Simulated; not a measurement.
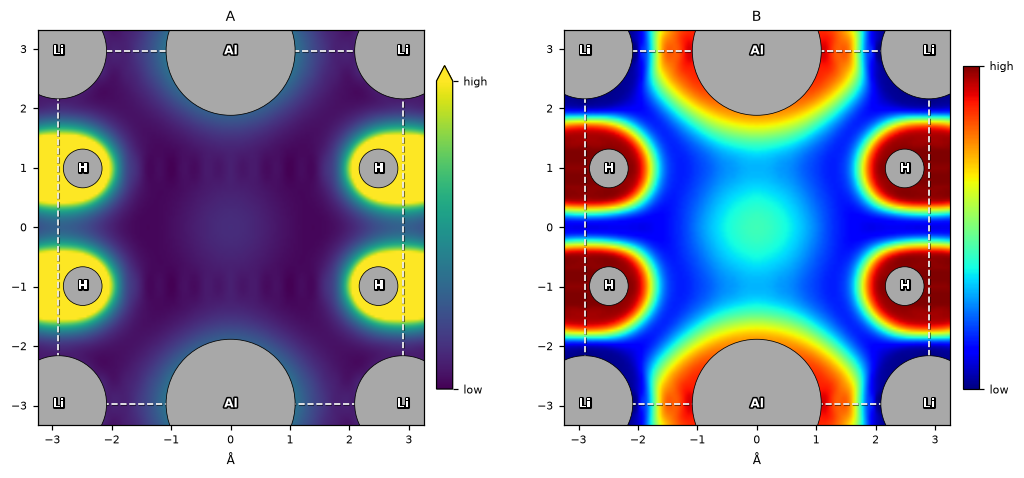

LiAlH4: 2 fields on the (110) plane of the conventional cell, with unlabelled colour scales. Grey discs cover the atomic cores.

Space group P6/mmm; a structure generated by program, which may or may not match a known phase.

Theory: DFT PBE, scalar-relativistic, plane waves, PAW.

### The panels show electron localisation function and valence pseudo-density in some order. Assign them.

Panel A: valence pseudo-density. Panel B: electron localisation function. From the grid: Li–H (2.02 Å): ρ is about 0.1 e/Å³ halfway; the ELF climbs to about 1 towards the hydrogen. Li–Al (2.90 Å): ρ is about 0.12 e/Å³ halfway, with its minimum of 0.08 e/Å³ about 1.1 Å from Li; the ELF peaks at about 0.90 in the valence shell of Al, 1.1 Å from its nucleus, and is about 0.80 at the midpoint.

Run time: the PBE cell relaxation behind this (6 atoms in its input) took 37 s (wall time) on one thread of Arm Neoverse N1, with a peak memory of 0.36 GiB. The host was shared with other jobs. The program was a development build.
